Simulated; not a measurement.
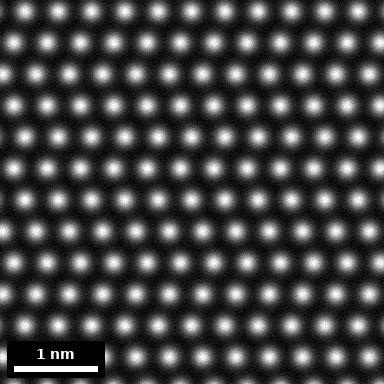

Integrated-DPC-like image of Ba (P6_3/mmc, No. 194) along [100]. Simulated as the projected potential of neutral atoms (B = 0.5 Å²) blurred by a 1.30 Å probe, the thin-sample limit of integrated differential phase contrast. The display is stretched by a gamma of 0.8; percentages refer to the linear signal. Shot noise was added.

One planar defect was built into the perfect crystal by geometry alone, without relaxation. Host structure: a calculation's starting geometry; the starting structure was generated, so it need not be a known form of this composition.

### Find the planar defect and say what kind it is.

A planar fault (a stacking fault) runs horizontally about 22 Å below the top edge. The part above it is shifted along the boundary by 1/3 of the 3.99 Å repeat of the rows (1.3 Å to the right, the same as 2.7 Å to the left); both parts keep the same orientation.

Run time: the calculation behind this (4 atoms in its input) took 5.8 s of wall time on 2 threads of Arm Neoverse V2. The host was shared with other jobs. The program was a development build.
